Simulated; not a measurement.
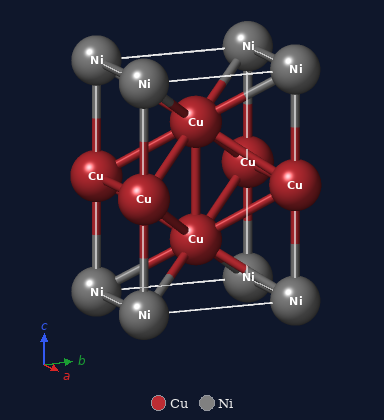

The crystal in a ball-and-stick representation, seen slightly off an axis. The frame is the conventional unit cell; atoms at its boundary are shown with their periodic copies. Cell: a = 2.55 Å, b = 3.57 Å, c = 5.11 Å, α = 90.00°, β = 90.00°, γ = 90.00°.

Starting structure: a structure type filled with these elements by a generator (whether the compound takes this form wasn't checked). Earlier steps of the study may have refined or changed the cell and positions. A calculation with the program used it as input.

State composition, symmetry and coordination.

The formula is Cu3Ni. Its lattice is primitive orthorhombic, its space group Pmmm (No. 47). The cell comprises 1 formula unit: 3 Cu, 1 Ni. Each Ni has ten Cu and two Ni in a cuboctahedral arrangement (about 2.5 Å to Cu, 2.6 Å to Ni). Cu takes two kinds of site: 2t with eight Cu and four Ni in a cuboctahedral arrangement (about 2.5 to 2.6 Å to Cu, 2.5 Å to Ni); 1c with ten Cu and two Ni in a cuboctahedral arrangement (about 2.5 Å to Cu, 2.6 Å to Ni). The bonds build a three-dimensional framework.

Method used: DFT r2SCAN, scalar-relativistic, plane waves, PAW. It ran with E_cut = 500 eV, 18×14×10 k-points, Gaussian smearing of 0.1 eV, no spin polarisation (a spin-restricted run, not always the ground state).

What is the electronic character?

No gap: in this calculation bands cross the Fermi level.

How are the electrons shared out in a Bader analysis?

Cu +0.02 e; Ni -0.07 e.

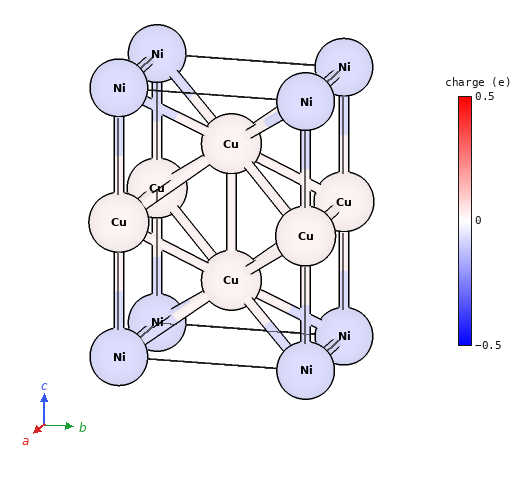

The atoms coloured by those charges. The run's cell of 4 atoms is drawn.

Does this geometry sit at a stationary point of the energy?

No. The largest force is 0.03 eV/Å. The pressure is -7.0 GPa, so the cell would contract.

The r2SCAN single point behind this (4 atoms in its input) took 2.5 min on one thread of AMD EPYC 9R45 (Zen 5), with a peak memory of 1.6 GiB. Command: `dft run input.yaml --threads 1 --pin off --max-ram 2560MiB --backend cpu --events-out ev --progress --plain --runs-dir out`. The host was shared with other jobs. The program was a development build.
